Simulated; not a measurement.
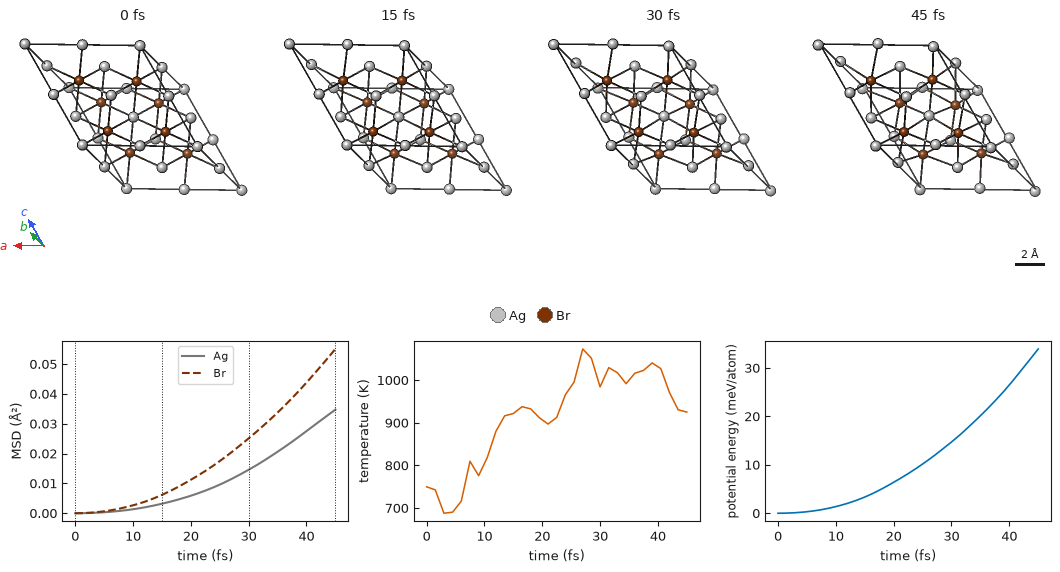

Molecular dynamics of a 16-atom cell of AgBr (built on the rocksalt type), 45 fs long. Frames and the history of the run. Style: ball-and-stick. Shown: the reduced simulation cell, from a free direction. Bonds to atoms that aren't drawn are left out. Lengths and directions refer to the drawn axes.

The calculation used DFT, PBEsol, plane waves, PAW. Set-up: plane-wave cutoff 420 eV; k-point mesh 2 × 2 × 2; Fermi-Dirac smearing 0.069 eV; Langevin thermostat (NVT); set temperature 800 K; time step 1.5 fs.

The input:
```yaml
crystal:
  lattice:
    - [0.0, 5.7854666527, 5.7854666527]
    - [5.7854666527, 0.0, 5.7854666527]
    - [5.7854666527, 5.7854666527, 0.0]
  atoms:
    - { symbol: Ag, position: [0.0, 0.0, 0.0] }
    - { symbol: Br, position: [0.25, 0.25, 0.25] }
    - { symbol: Ag, position: [0.0, 0.0, 0.5] }
    - { symbol: Br, position: [0.25, 0.25, 0.75] }
    - { symbol: Ag, position: [0.0, 0.5, 0.0] }
    - { symbol: Br, position: [0.25, 0.75, 0.25] }
    - { symbol: Ag, position: [0.0, 0.5, 0.5] }
    - { symbol: Br, position: [0.25, 0.75, 0.75] }
    - { symbol: Ag, position: [0.5, 0.0, 0.0] }
    - { symbol: Br, position: [0.75, 0.25, 0.25] }
    - { symbol: Ag, position: [0.5, 0.0, 0.5] }
    - { symbol: Br, position: [0.75, 0.25, 0.75] }
    - { symbol: Ag, position: [0.5, 0.5, 0.0] }
    - { symbol: Br, position: [0.75, 0.75, 0.25] }
    - { symbol: Ag, position: [0.5, 0.5, 0.5] }
    - { symbol: Br, position: [0.75, 0.75, 0.75] }
kpoints:
  mp_grid: { grid: [2, 2, 2] }
hamiltonian:
  xc: pbesol
scf:
  occupations: { method: fermi_dirac, width: 0.069 }
md:
  ensemble: nvt_langevin
  temperature: 800
  timestep: 1.5
  n_steps: 30
  initial_velocities: maxwell_boltzmann
  seed: 6841
```

Command:
```bash
dft run input.yaml --threads 4 --pin off --max-ram 3686MiB --backend cpu --events-out ev --progress --plain --runs-dir out
```

### What do the frames and curves show?

The mean temperature in the second half is 997 K (standard deviation 45 K). The potential energy still changes at the end, so equilibrium isn't shown. The potential energy in the second half lies on average 19.6 meV per atom above the first frame. Root-mean-square distances from the starting positions over the second half, with the common drift of all atoms taken out: Br 0.18 Å, Ag 0.14 Å. The run lasts only 45 fs, too short to tell vibration from diffusion.

The run took 3.4 min on 4 threads of Arm Neoverse N1 (shared host), peak memory 1.5 GiB.
